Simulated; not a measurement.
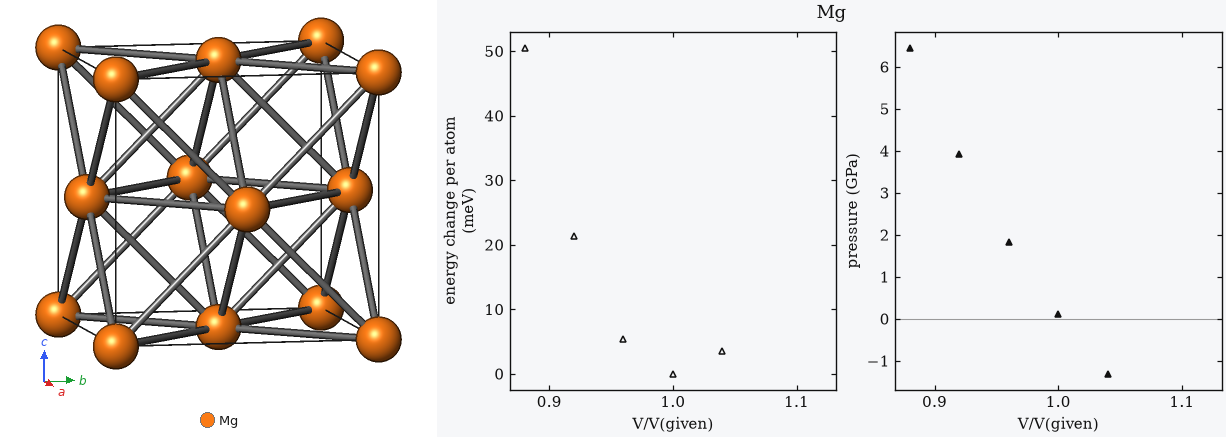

The picture above shows the energy change per atom and pressure against V/V(given) for Mg, space group Fm-3m (No. 225). The conventional cell is drawn beside the plot.

Structure:
```xyz
1
Lattice="0.0000 2.2477 2.2477 2.2477 0.0000 2.2477 2.2477 2.2477 0.0000" Properties=species:S:1:pos:R:3 pbc="T T T"
Mg    0.0000    0.0000    0.0000
```

Method: plane-wave DFT, scalar-relativistic PAW made under PBE with cores redone for the functional, no dispersion; the given relaxed cell is scaled uniformly, energy at zero smearing counts from the unscaled cell, pressure at the given Fermi-Dirac smearing is positive in compression. Level: r2SCAN, no spin polarisation.

wave cutoff 500 eV; smearing width 0.1 eV; k mesh 14×14×14.

V(given) is 22.71 Å³/atom.

The points at V/V(given) 1.08 and 1.12 are left out of the plot. What values does the calculation give there?

```
V/V(given)  energy change per atom (meV)  pressure (GPa)
      1.08                         14.41           -2.48
      1.12                         31.30           -3.44
```

Time and hardware: 7 timed runs behind this (r2SCAN equation of state) took 3.2 to 5.3 s of wall time each (median 4.4 s), on one thread of Intel Xeon Platinum 8259CL (Skylake/Cascade Lake). The hosts were shared with other jobs. The program was a development build.
